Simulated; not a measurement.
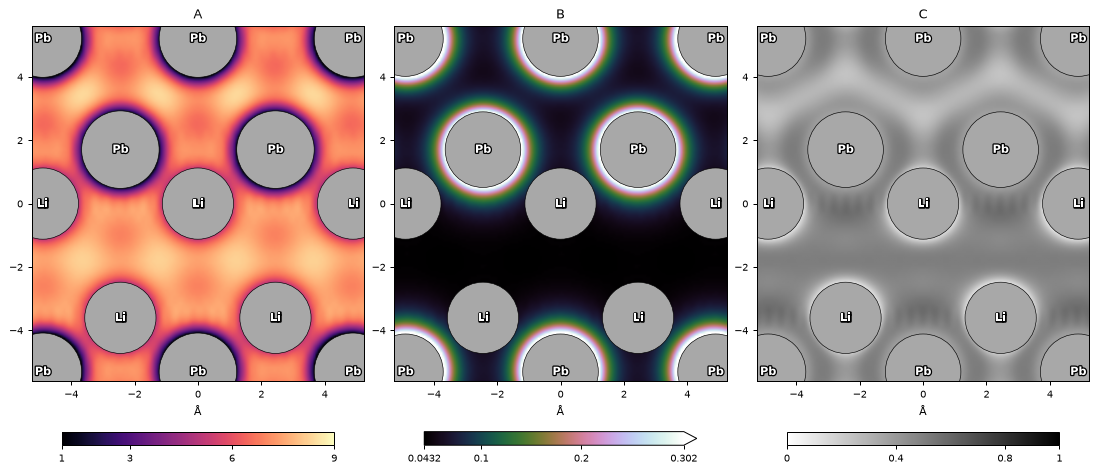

Li$_{3}$Pb: 3 fields on the (110) plane of the conventional cell, with unlabelled colour scales. Grey discs cover the atomic cores.

Space group P6₃/mmc; started from the Ni3Sn (D0_19)_194 prototype, which need not be the ambient phase.

The calculation used an electronic-structure code, DFT PBE, scalar-relativistic, plane waves, PAW.

**Which field does each panel show? The fields are: electron localisation function, electrostatic potential energy of an electron and valence pseudo-density.**

Panel A: electrostatic potential energy of an electron (low next to the atoms, rising into the space between them). Panel B: valence pseudo-density. Panel C: electron localisation function. From the grid: Li–Pb (2.98 Å): ρ at the midpoint is about 0.17 e/Å³; the ELF is about 0.50 at the midpoint.

The PBE cell relaxation behind this (8 atoms in its input) needed 30 s of wall time on one thread of Arm Neoverse V1, with a peak memory of 0.47 GiB. The host was shared, and the program was a development build.
